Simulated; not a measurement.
## Electronic structure of H₅ClO₂ in real space

```yaml
crystal:
  lattice:
    - [3.99100, 0.00000, 0.00000]
    - [0.00000, 12.05500, 0.00000]
    - [-1.22981, 0.00000, 6.58413]
  atoms:
    - { symbol: H, position: [0.35915, 0.15151, 0.90185] }
    - { symbol: H, position: [0.64085, 0.65151, 0.59815] }
    - { symbol: H, position: [0.64085, 0.84849, 0.09815] }
    - { symbol: H, position: [0.35915, 0.34849, 0.40185] }
    - { symbol: H, position: [0.20872, 0.10299, 0.40562] }
    - { symbol: H, position: [0.79128, 0.60299, 0.09438] }
    - { symbol: H, position: [0.79128, 0.89701, 0.59438] }
    - { symbol: H, position: [0.20872, 0.39701, 0.90562] }
    - { symbol: H, position: [0.68324, 0.19824, 0.06483] }
    - { symbol: H, position: [0.31676, 0.69824, 0.43517] }
    - { symbol: H, position: [0.31676, 0.80176, 0.93517] }
    - { symbol: H, position: [0.68324, 0.30176, 0.56483] }
    - { symbol: H, position: [0.41640, 0.10017, 0.15324] }
    - { symbol: H, position: [0.58360, 0.60017, 0.34676] }
    - { symbol: H, position: [0.58360, 0.89983, 0.84676] }
    - { symbol: H, position: [0.41640, 0.39983, 0.65324] }
    - { symbol: H, position: [0.21761, 0.98194, 0.30695] }
    - { symbol: H, position: [0.78239, 0.48194, 0.19305] }
    - { symbol: H, position: [0.78239, 0.01806, 0.69305] }
    - { symbol: H, position: [0.21761, 0.51806, 0.80695] }
    - { symbol: Cl, position: [0.00617, 0.32846, 0.15021] }
    - { symbol: Cl, position: [0.99383, 0.82846, 0.34979] }
    - { symbol: Cl, position: [0.99383, 0.67154, 0.84979] }
    - { symbol: Cl, position: [0.00617, 0.17154, 0.65021] }
    - { symbol: O, position: [0.31003, 0.05841, 0.30748] }
    - { symbol: O, position: [0.68997, 0.55841, 0.19252] }
    - { symbol: O, position: [0.68997, 0.94159, 0.69252] }
    - { symbol: O, position: [0.31003, 0.44159, 0.80748] }
    - { symbol: O, position: [0.53813, 0.13100, 0.02322] }
    - { symbol: O, position: [0.46187, 0.63100, 0.47678] }
    - { symbol: O, position: [0.46187, 0.86900, 0.97678] }
    - { symbol: O, position: [0.53813, 0.36900, 0.52322] }
```

Space group P2₁/c.

Theory: DFT, PBE, plane-wave PAW, default files, scalar-relativistic.

Core electrons are frozen (PAW), and the valence fields are smoothed inside the atomic spheres.

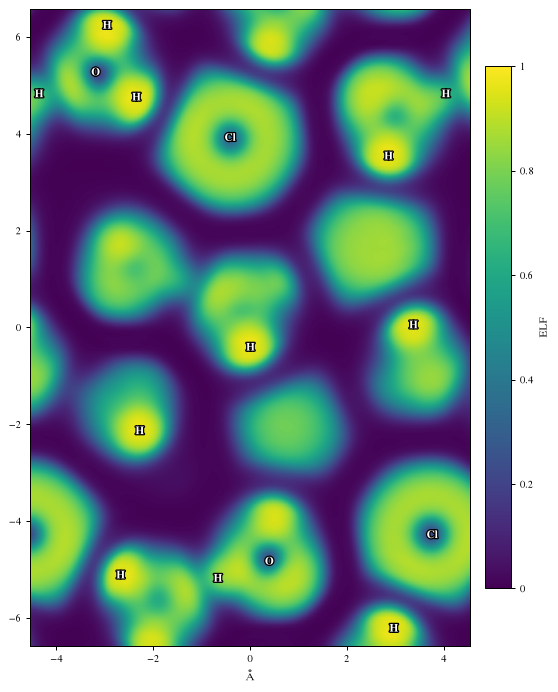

Figure 1. Electron localisation function on the (111) plane of the conventional cell.

### Describe what can be read from this map.

- Atoms in the plane: H, Cl and O.
- Atoms just off the plane (H, 0.3 Å away, Cl, 0.9 Å away and O, 0.3 Å away) can leave unmarked features too.
- O–H (0.99 Å): the ELF climbs to about 1 towards the hydrogen, as it does in any bond to H: an ordinary covalent bond to hydrogen.
- O–H (1.13 Å): the ELF peaks at about 0.90 between the atoms.
- Cl–H (2.10 Å): the ELF climbs to about 0.95 towards the hydrogen.
- The ELF also peaks beside O, away from the bonds: lone-pair regions.

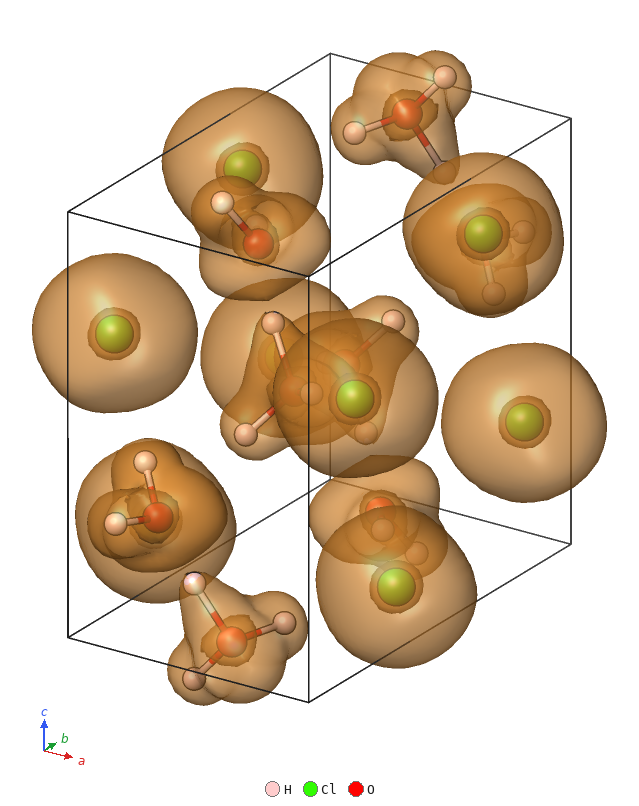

Figure 2. Isosurface of the ELF at 0.7 (orange), seen slightly off an axis. Only the valence region is drawn (cores and ρ < 0.01 e/Å³ removed). Sticks mark near contacts.

### What do the ELF domains correspond to?

The ELF exceeds this value in four regions wrapped around Cl (the valence shell of each) and eight joined regions spread over several atoms (H, O), in which their bonds and any lone pairs are merged, counted in one cell of 32 atoms. Any copies at cell faces, edges or corners count once. Profiles from the grid: Cl–H (2.00 Å): the ELF climbs to about 0.90 towards the hydrogen.

### Metal or insulator at this level of theory?

It is gapped, with a Kohn–Sham gap of 5.3 eV at the computed k-points (the band edges may lie off the mesh, which would make the gap smaller).

Time and hardware: the run behind this (32 atoms in its input) took 98 s of wall time on one thread of Arm Neoverse V1. Command: `dft run input.yaml --threads 1 --pin off --max-ram 3072MiB --backend cpu --events-out ev --progress --plain --runs-dir out`. The host was shared, so the time is rough. The program was a development build.
